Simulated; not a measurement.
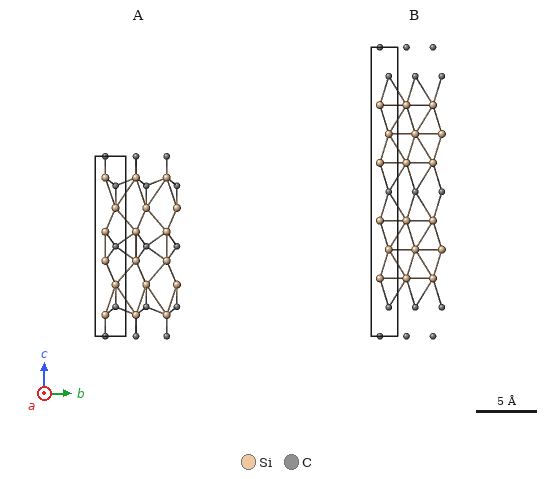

Two geometries of crystalline Si3C2 (a generated structure, set up in P-6m2) (coarse preliminary run), drawn at one scale. One is the start of a relaxation, the other its converged end. A ball-and-stick model of the cell of the calculation, repeated 1 × 3 × 1 with one cell outlined, seen along the a axis.

All numbers below come from an electronic-structure code, DFT PBE, scalar-relativistic, plane waves, PAW. Settings: plane-wave cutoff 420 eV; k-point mesh 6 × 6 × 1; occupations gaussian; smearing width 0.1 eV; no spin polarisation; cell and atoms relaxed; force threshold 0.04 eV/Å; at most 70 steps.

### Which one is relaxed?

Structure A is the relaxed one. The largest moves relative to the cell, 1.24 Å, are those of Si atoms. By element the largest moves are Si 1.24 Å, C 0.96 Å. The drawn cell changes as follows: a = b 2.593 → 3.000 Å (+15.7 %), c 24.454 → 15.223 Å (−37.7 %); the volume changes by −16.7 %. Near-neighbour distances that change, for instance: C–Si 4.891 → 1.802 Å, C–Si 4.891 → 1.879 Å, Si–Si 4.891 → 2.464 Å, C–Si 2.867 → 1.862 Å. New near contacts form: C–Si (4.89 → 1.80 Å), C–Si (4.89 → 1.88 Å). The space group stays P-6m2 (No. 187). After 25 accepted moves (27 points after the start) the energy has fallen by 1800 meV per atom. The largest force component goes from 1.2 to 0.014 eV/Å. Pressure: −11.42 GPa at the start and 0.19 GPa at the end. The SCF was repeated twice at an unchanged geometry on a basis and grid sized afresh for the cell, which shifted the energy by 11.5 meV per atom at most. Cost: 2 min on 1 thread of Intel(R) Xeon(R) Processor @ 2.70GHz (shared host), peak memory 0.39 GiB.

Limits of the set-up: the k-point mesh may be coarse for a cell with partly filled bands.
